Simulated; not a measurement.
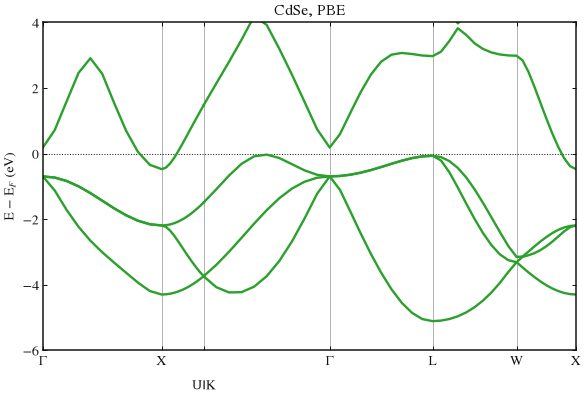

Band structure. Energies are counted from the Fermi level.

Which Bravais lattice do the labels of the path belong to?

A face-centred cubic lattice: the path Γ–X–U|K–Γ–L–W–X runs through the special points of its Brillouin zone.

The material is rocksalt CdSe, space group Fm-3m (No. 225), 2 atoms in the primitive cell, relaxed with r2SCAN; cubic a = 5.686 Å.

Computed with an electronic-structure code: PBE, built-in PAW set, no spin polarisation, no spin-orbit coupling, 8×8×8 k mesh, 420 eV cutoff, Fermi-Dirac smearing of 0.02 eV.

Does this material conduct, going by its bands?

A metal: bands cross the Fermi level along this path.

Which levels at Γ lie nearest to the Fermi level?

At Γ the nearest levels lie 0.69 eV below and 0.19 eV above the Fermi level.

Spin-orbit coupling is left out, which matters for Se. A semilocal functional can make such a compound a metal by letting its bands overlap. The usual form of CdSe is wurtzite or zincblende. Bands are joined in order of energy, so crossings between the computed points show as kinks or gaps.

The PBE band structure behind this (2 atoms in its input) took 1.6 s of wall time on 2 threads of Arm Neoverse V1. The command was `dft run input.yaml --threads 2 --pin off --max-ram 2211MiB --backend cpu --events-out ev --progress --plain --runs-dir out`. The host was shared, and the program was a development build.
